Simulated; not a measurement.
System: YOF, space group P4/nmm (No. 129), 6 atoms in the cell, relaxed with r2SCAN.

```cif
data_structure
_symmetry_space_group_name_H-M 'P 1'
_symmetry_Int_Tables_number 1
_cell_length_a 3.8660
_cell_length_b 3.8660
_cell_length_c 5.4952
_cell_angle_alpha 90.000
_cell_angle_beta 90.000
_cell_angle_gamma 90.000
_cell_volume 82.13
loop_
_atom_site_label
_atom_site_type_symbol
_atom_site_fract_x
_atom_site_fract_y
_atom_site_fract_z
_atom_site_occupancy
O1 O 0.50000 0.50000 0.00000 1
O2 O 0.00000 0.00000 0.00000 1
Y1 Y 0.50000 0.00000 0.80292 1
Y2 Y 0.00000 0.50000 0.19708 1
F1 F 0.50000 0.00000 0.40117 1
F2 F 0.00000 0.50000 0.59883 1
```

Method: PBE, built-in PAW set, no spin polarisation, no spin-orbit coupling, 6×6×6 k mesh, 420 eV cutoff.

Predict the main features of the density of states.

There is a gap; over the k points computed it is 4.93 eV (indirect; the smallest direct gap on the k mesh is 5.18 eV). Within the window shown, the tallest peak of the filled states lies 3.4 eV under the valence-band top, at about 8.5 states per eV and cell.

LDA, GGA and most meta-GGA functionals understate gaps. The cell was built by a generator and needn't be a form met in nature.

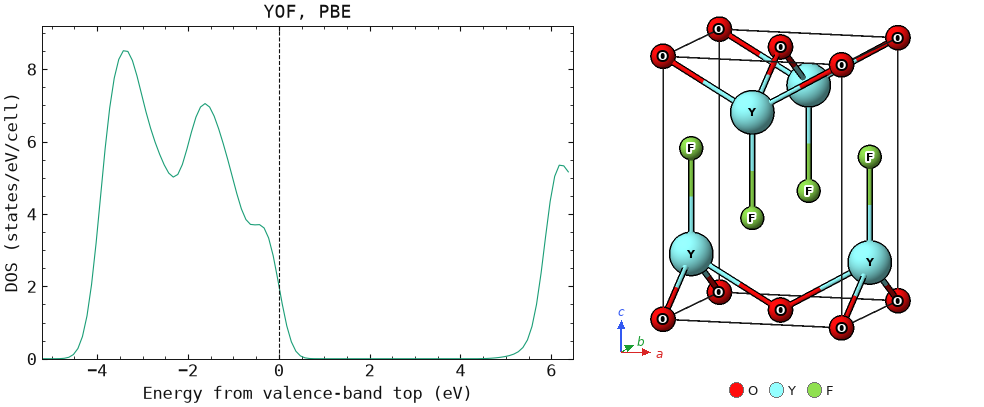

Density of states, beside the structure. Energies are counted from the top of the valence band. The DOS curve is built from the levels of the k mesh with Gaussians 0.55 eV wide, which also blur the band edges; ripples of that width can come from the mesh.

Timing: the PBE band structure behind this (6 atoms in its input) took 3.6 s of wall time on 2 threads of AMD EPYC 7R13 (Zen 3). The command was `dft run input.yaml --threads 2 --pin off --max-ram 20275MiB --backend cpu --events-out ev --progress --plain --runs-dir out`. The host was shared, and the program was a development build.
